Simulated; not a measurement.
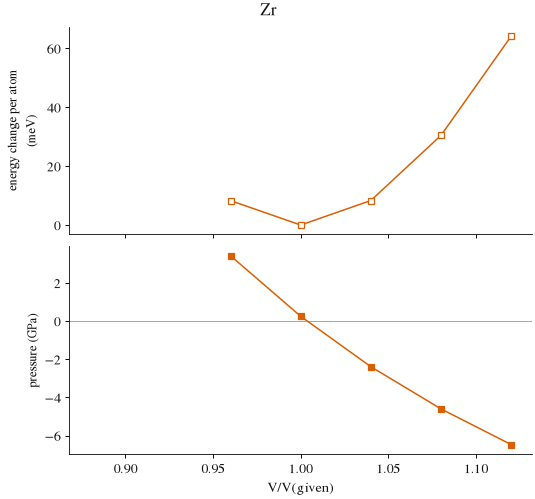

The plot gives the computed energy change per atom and pressure against V/V(given) for Zr, space group Pm-3m (No. 221).

The given structure:
```yaml
crystal:
  lattice:
    - [2.86428, 0.00000, 0.00000]
    - [0.00000, 2.86428, 0.00000]
    - [0.00000, 0.00000, 2.86428]
  atoms:
    - { symbol: Zr, position: [0.00000, 0.00000, 0.00000] }
```

Calculation: plane-wave DFT, scalar-relativistic PAW made under PBE with cores redone for the functional, no dispersion; the given relaxed cell is scaled uniformly, energy at zero smearing counts from the unscaled cell, pressure at the given Fermi-Dirac smearing is positive in compression. Level: PBEsol, no spin polarisation.

- wave cutoff: 420 eV
- smearing width: 0.1 eV
- k mesh: 12×12×12

V(given) is 23.50 Å³/atom.

The points at V/V(given) 0.88 and 0.92 are left out of the plot. What values does the calculation give there?

| V/V(given) | energy change per atom (meV) | pressure (GPa) |
| --- | --- | --- |
| 0.88 | 89.92 | 11.92 |
| 0.92 | 36.78 | 7.25 |

Timing: 7 timed runs behind this (PBEsol equation of state) took 0.89 to 1.6 s of wall time each (median 1.1 s), on 2 threads of Arm Neoverse V1. The hosts were shared, and the program was a development build.
